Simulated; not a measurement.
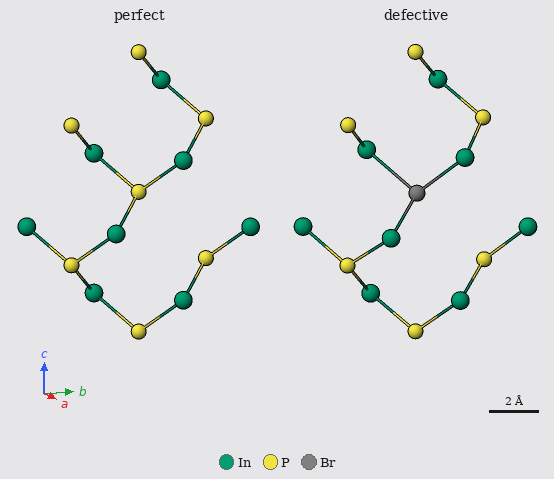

Left: perfect InP. Right: the same region with one point defect, after relaxing the atoms in a supercell of 64 sites. The picture is a ball-and-stick view of the atoms within 6.0 Å of one point, in a slice 3.4 Å thick across the line of sight, seen slightly off an axis.

Method: DFT, PBEsol, PAW, plane waves. Settings: plane-wave cutoff 420 eV; k-point mesh 1 × 1 × 1; mesh shifted by (0.25, 0.25, 0.25); no spin polarisation. Fermi-Dirac smearing of 0.01 eV. The axes drawn are those of the host's conventional cell.

### What kind of defect was made?

A phosphorus atom is replaced by bromine.

The charge state of the cell is 0.

### How does the lattice respond?

In the host the P atom has 4 In at 2.55 Å; the Br atom ends with 4 In at 2.83 to 2.87 Å. Of the host's atoms, an indium atom moves furthest from its site, by 0.45 Å. The Br atom itself moves about 0.13 Å from where it was put, the exact value depending on how a shift of the host is counted.

Cost: the PBEsol relaxation behind this (64 atoms in its input) needed 4.7 s on one NVIDIA GB200 GPU, with 8 threads of Arm Neoverse V2. The machine was shared, so the time is rough. The program was a development build.
